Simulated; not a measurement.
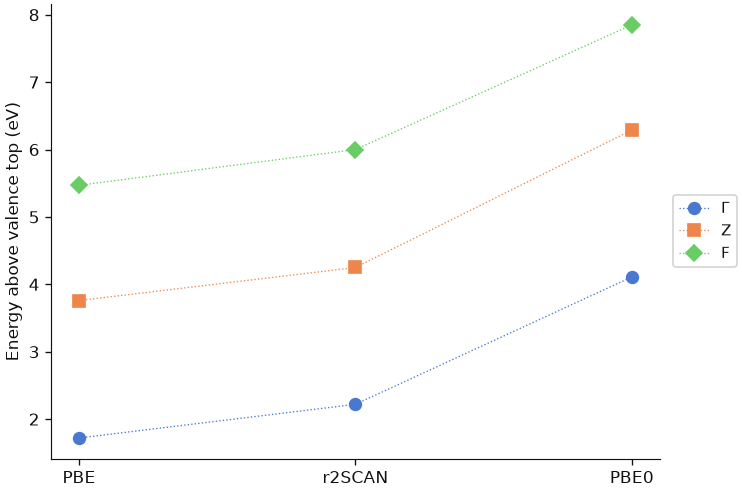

Lowest conduction level at each named k point, counted from the valence-band top at Γ, by several methods on one cell of MgZnO$_{2}$ (ordered alloy on zincblende lattice), space group R3m, 4 atoms in the primitive cell, relaxed with r2SCAN; a = 3.228 Å, c = 15.709 Å (hexagonal axes). All runs are without spin-orbit coupling and carry no moments. In reduced coordinates of the cell that was run, Z is (0.5, 0.5, 0.5) and F is (0.5, 0.5, 0). The cell is at 5 GPa in PBE.

```csv
method,program,Γ (eV),Z (eV),F (eV)
PBE,unnamed code,1.72,3.76,5.47
r2SCAN,unnamed code,2.22,4.25,6.00
PBE0,unnamed code,4.11,6.29,7.85
```

Estimate the HSE06 values. It was run as: HSE06, built-in PAW set, 6×6×6 k mesh, 420 eV cutoff, fixed occupations.

Answer. HSE06 screens off the long-range part of PBE0's exact exchange, so it lies between PBE and PBE0, here 0.70 eV under PBE0 at Γ. HSE06 gives 3.41 eV at Γ, 5.55 eV at Z and 7.12 eV at F, which is +1.69 eV from PBE at Γ.

Does HSE06 shift these levels rigidly from PBE?

Answer. The shifts are +1.69 eV at Γ, +1.79 eV at Z and +1.65 eV at F, and at points that aren't plotted +1.83 eV (L), +1.80 eV (B) and +1.78 eV (Q): over the named points that both runs hold, a spread of 0.18 eV on a mean of 1.76 eV, so one shift describes them well.

How do the methods rank at Γ?

Answer. From low to high: PBE 1.72, r2SCAN 2.22, HSE06 3.41, PBE0 4.11 eV.

Settings. PBE: built-in PAW set, 10×10×10 k mesh, 420 eV cutoff, Fermi-Dirac smearing of 0.02 eV. r2SCAN: built-in PAW set, 10×10×10 k mesh, 500 eV cutoff, fixed occupations. PBE0: built-in PAW set, 6×6×6 k mesh, 420 eV cutoff, fixed occupations.

The cell was built by a generator and needn't be a form met in nature. r2SCAN, HSE06 and PBE0: the PAW data sets were made with another functional. LDA, GGA and most meta-GGA functionals understate gaps. In reduced coordinates of the cell that was run, L is (0.5, 0, 0), B is (0.812, 0.5, 0.188) and Q is (0.656, 0.344, 0).

Wall times with 4 atoms in the input: PBE band structure, 7.8 s; r2SCAN single point, 19 s; PBE0 single point, 1.8 min; HSE06 single point, 1.9 min. They ran on 2 threads of Arm Neoverse V2. Launch command: `dft run input.yaml --threads 2 --pin off --max-ram 2211MiB --backend cpu --events-out ev --progress --plain --runs-dir out`. The times give a sense of scale, and aren't a controlled comparison. The hosts were shared, and the program was a development build.
